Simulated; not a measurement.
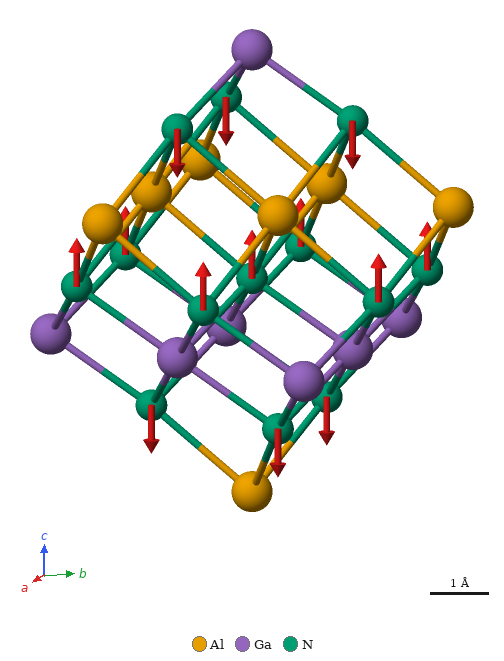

A relaxation of a crystal of AlGaN2 (built on the LiGaO2-166 type type). The starting structure is drawn; red arrows show the displacements (the part carried along by the change of the cell is left out), magnified 5 times.

The picture is a ball-and-stick view of the atoms within 4.2 Å of the atom that moves most (axes of the conventional cell (3 times the calculation's cell)), seen slightly off an axis. Lengths and directions refer to the drawn axes.

Computed with DFT, PBEsol, plane waves, PAW. Settings: plane-wave cutoff 420 eV; k-point mesh 8 × 8 × 8; occupations fermi dirac; smearing width 0.03 eV; no spin polarisation; cell and atoms relaxed; force threshold 0.01 eV/Å; at most 120 steps.

> Atoms of which element are displaced furthest, and by how much?

Nitrogen: up to 0.17 Å, against 0.00 Å for aluminium.

> Describe the change and its energy.

The largest moves relative to the cell, 0.17 Å, are those of N atoms. Al and Ga stay in place. The volume changes by −19.0 %, with a = b 3.123 → 2.924 Å (−6.4 %), c 15.511 → 14.327 Å (−7.6 %). Near-neighbour distances that change, for instance: Al–N 2.298 → 2.040 Å, Ga–N 2.144 → 2.096 Å. Bond angles that change, for instance: Al–N–Al 85.6° → 91.6°, N–Al–N 85.6° → 91.6°, N–Al–N 94.4° → 88.4°. The space group stays R-3m (No. 166). After 7 accepted moves (9 points after the start) the energy has fallen by 375 meV per atom. Largest force component: 2.4 eV/Å at the start, 0.00049 eV/Å at the end. The pressure goes from −29.58 to −0.02 GPa. The SCF was repeated twice at an unchanged geometry on a basis and grid sized afresh for the cell, which shifted the energy by 2.8 meV per atom at most. Cost: 52 s on 2 threads of Intel(R) Xeon(R) Processor @ 2.50GHz (Skylake/Cascade Lake), on a shared host, peak memory 0.38 GiB.
